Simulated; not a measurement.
# In2GaAs3: what the fields show

Input

```
crystal:
  lattice:
    - [-2.1046732, 6.318520328, 2.9853234043]
    - [2.1046732, -6.318520328, 2.9853234043]
    - [2.1046732, 6.318520328, -2.9853234043]
  atoms:
    - { symbol: Ga, position: [0.0014731118, 0.0014731118, 0.0] }
    - { symbol: As, position: [0.7749751002, 0.2749751002, 0.5] }
    - { symbol: In, position: [0.6640631391, 3.21168e-05, 0.6640310223] }
    - { symbol: As, position: [0.3959750192, 0.2367437772, 0.159231242] }
    - { symbol: In, position: [0.3360010945, 3.21168e-05, 0.3359689777] }
    - { symbol: As, position: [0.0775125351, 0.2367437772, 0.840768758] }
kpoints:
  mp_grid: { grid: [4, 4, 4] }
  band_path:
    path:
      - [0.0, 0.0, 0.0]
      - [0.5, -0.5, 0.5]
      - [0.2777382192, -0.2777382192, 0.7222617808]
      - [-0.2777382192, 0.2777382192, 0.2777382192]
      - [0.3058074278, 0.3058074278, -0.3058074278]
      - [0.6941925722, -0.3058074278, 0.3058074278]
      - [0.0, 0.5, 0.0]
      - [0.25, 0.25, 0.25]
      - [0.5, 0.0, 0.0]
      - [0.05, -0.05, 0.05]
    npoints: 1
hamiltonian:
  xc: hse06
scf:
  occupations: { method: fermi_dirac, width: 0.02 }
  n_extra_bands: 5
output:
  forces: true
  stress: true
  eigenvalues: true
  write_density: true
  write_potential: true
  elf: true
  volumetric_format: npy
```

Run with:

```sh
dft run input.yaml --threads 4 --pin off --max-ram 6451MiB --backend cpu --events-out ev --progress --plain --runs-dir out
```

Below, planes, directions and counts refer to the conventional cell (a = 4.21 Å, b = 12.64 Å, c = 5.97 Å, α = 90.00°, β = 90.00°, γ = 90.00°).

Space group Imm2; started from the ordered alloy on zincblende lattice prototype, which need not be the ambient phase.

Theory: DFT, HSE06, plane waves, PAW.

In a PAW calculation such maps are meaningful between the atoms, not at the nuclei.

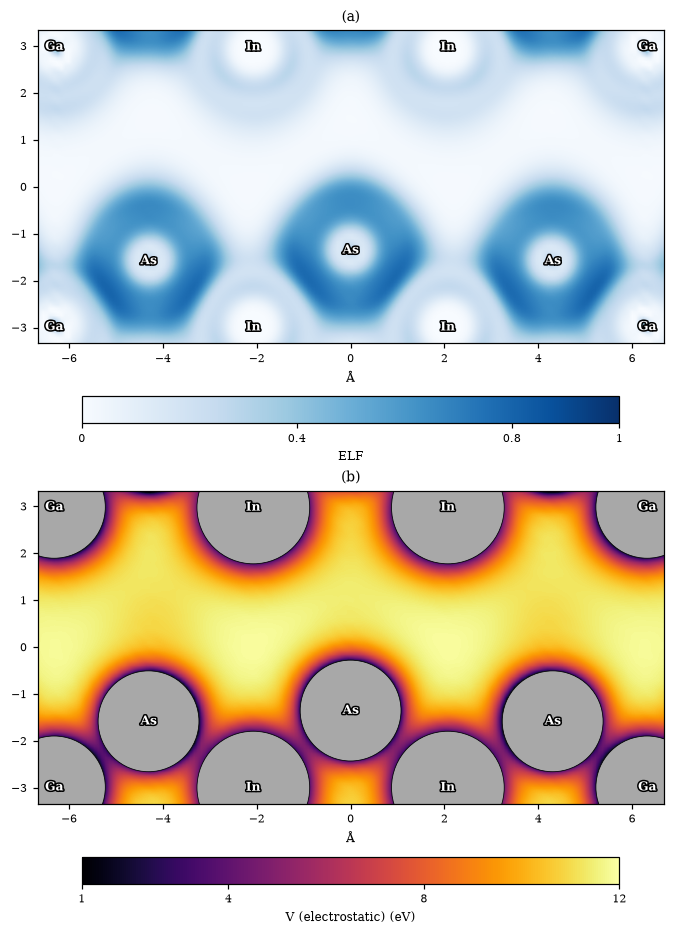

Figure 1. (a) ELF; (b) electrostatic potential (local pseudopotential plus Hartree) felt by an electron on the (100) plane of the conventional cell. Grey discs cover the atomic cores in the potential map.

**Interpret the plot.**

Atoms in the plane: Ga, As and In.
Ga–As (2.45 Å): the ELF peaks at about 0.80 between the atoms; a shared electron pair.
In–As (2.64 Å): the ELF peaks at about 0.80 between the atoms; a shared electron pair.
The features right at Ga lie inside the PAW spheres, where the map follows smoothed inner orbitals and isn't to be read closely.
Outside the cores the potential energy rises away from the atoms and is highest about 2.4 Å from the nearest atoms; its zero is arbitrary.

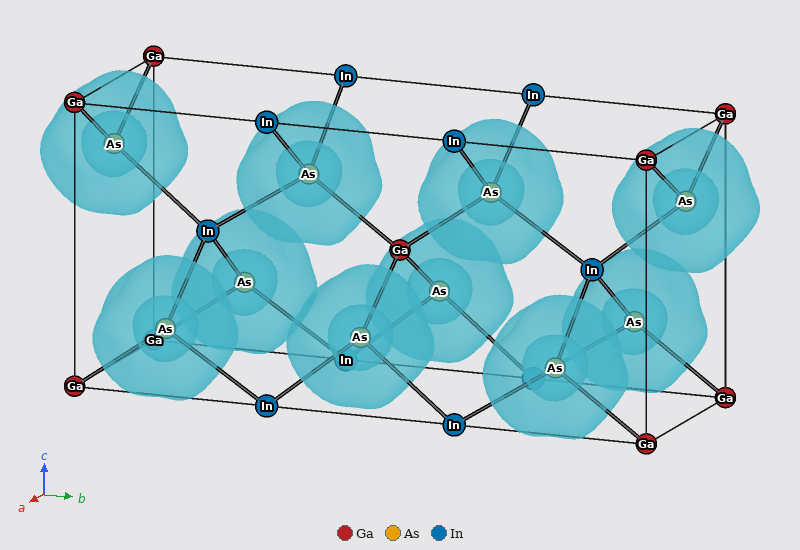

Figure 2. Isosurface of the ELF at 0.55 (cyan), seen slightly off an axis. Core shells and regions of very low density are left out. Sticks mark near contacts.

**What do the ELF domains correspond to?**

At this value the surface marks out six regions on As in which the atom's valence shell and bonds are merged, counted in one cell of 12 atoms. Regions shared between cells count once.


 In–As (2.63 Å): the ELF peaks at about 0.80 between the atoms: a shared electron pair.

**Metal or insulator at this level of theory?**

It is gapped, with a Kohn–Sham gap of 0.56 eV at the computed k-points (the band edges may lie off the mesh, which would make the gap smaller).

Cost: the HSE06 single point behind this (6 atoms in its input) took 3 min of wall time on 4 threads of Intel Xeon Platinum 8488C (Sapphire Rapids), with a peak memory of 4.1 GiB. The host was shared with other jobs. The program was a development build.
